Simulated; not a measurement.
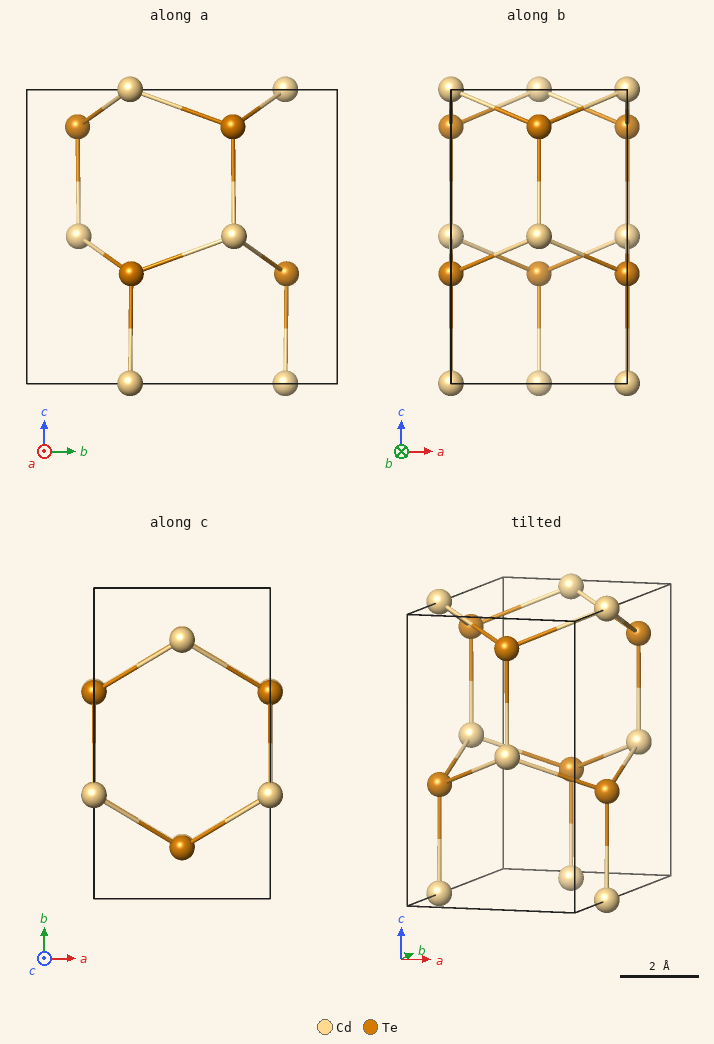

Structure drawing (ball-and-stick), viewed along the a axis, along the b axis, along the c axis and slightly off an axis. One conventional unit cell is outlined, and atoms on its boundary appear in each equivalent place.

Lattice parameters: a = 4.553 Å, b = 8.027 Å, c = 7.596 Å, α = 90.00°, β = 90.00°, γ = 90.00°. Put a along x and b in the xy plane.

**Write down what is shown as a POSCAR file, with free fractional coordinates to two decimals.**

```
Cd Te
1.0
     4.553    0.000    0.000
     0.000    8.027    0.000
     0.000    0.000    7.596
Cd Te
4 4
Direct
  0.00 0.33 0.00
  0.50 0.17 0.50
  0.50 0.83 0.00
  0.00 0.67 0.50
  0.00 0.34 0.37
  0.50 0.16 0.87
  0.50 0.84 0.37
  0.00 0.66 0.87
```

The cell started as a structure type filled with these elements by a generator (whether the compound takes this form wasn't checked). The cell was then strained or its atoms displaced on purpose. The program was used for an electronic-structure calculation on it.

Timing: the HSE06 single point behind this (4 atoms in its input) needed 1.7 min of wall time on 4 threads (processor not recorded). Command: `dft run input.yaml --threads 4 --pin off --max-ram 3686MiB --backend cpu --events-out ev --progress --plain --runs-dir out`. The program was a development build.
